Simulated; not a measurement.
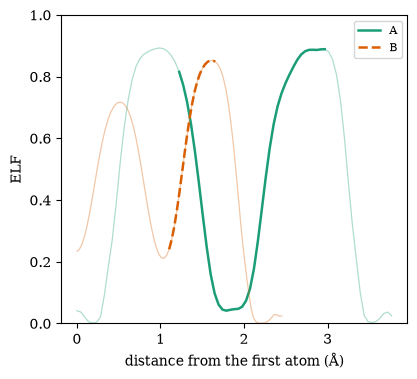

Figure. Cs2MoBr6. ELF along straight lines between neighbouring atoms. Thin, pale parts lie inside the atomic spheres.

Space group Fm-3m; built by placing these elements on a known structure type; not relaxed (largest force 1.3 eV/Å); computed pressure about 4 GPa in this cell; computed without spin polarisation.

Theory: DFT, PAW plane waves, PBE.

In a PAW calculation such maps are meaningful between the atoms, not at the nuclei.

```
Cs Mo Br
1.0
    10.63301    0.00000    0.00000
     0.00000   10.63301    0.00000
     0.00000    0.00000   10.63301
Cs Mo Br
8 4 24
Direct
  0.25000 0.25000 0.25000
  0.75000 0.75000 0.25000
  0.75000 0.25000 0.75000
  0.25000 0.75000 0.75000
  0.75000 0.25000 0.25000
  0.25000 0.75000 0.25000
  0.25000 0.25000 0.75000
  0.75000 0.75000 0.75000
  0.00000 0.00000 0.00000
  0.50000 0.50000 0.00000
  0.50000 0.00000 0.50000
  0.00000 0.50000 0.50000
  0.00000 0.23060 0.00000
  0.50000 0.73060 0.00000
  0.50000 0.23060 0.50000
  0.00000 0.73060 0.50000
  0.76940 0.00000 0.00000
  0.26940 0.50000 0.00000
  0.26940 0.00000 0.50000
  0.76940 0.50000 0.50000
  0.50000 0.26940 0.00000
  0.00000 0.76940 0.00000
  0.00000 0.26940 0.50000
  0.50000 0.76940 0.50000
  0.23060 0.00000 0.00000
  0.73060 0.50000 0.00000
  0.73060 0.00000 0.50000
  0.23060 0.50000 0.50000
  0.00000 0.00000 0.23060
  0.50000 0.50000 0.23060
  0.50000 0.00000 0.73060
  0.00000 0.50000 0.73060
  0.50000 0.00000 0.26940
  0.00000 0.50000 0.26940
  0.00000 0.00000 0.76940
  0.50000 0.50000 0.76940
```

Which curve belongs to which contact (Cs–Br and Mo–Br)? The first atom named is at distance zero.

Answer. Curve A: Cs–Br (3.76 Å): the ELF is about 0.05 at the midpoint; no localised pair shows between them. Curve B: Mo–Br (2.45 Å): the ELF is about 0.40 at the midpoint.

Run time: the run behind this (9 atoms in its input) needed 78 s of wall time on one thread (processor not recorded). The program was a development build.
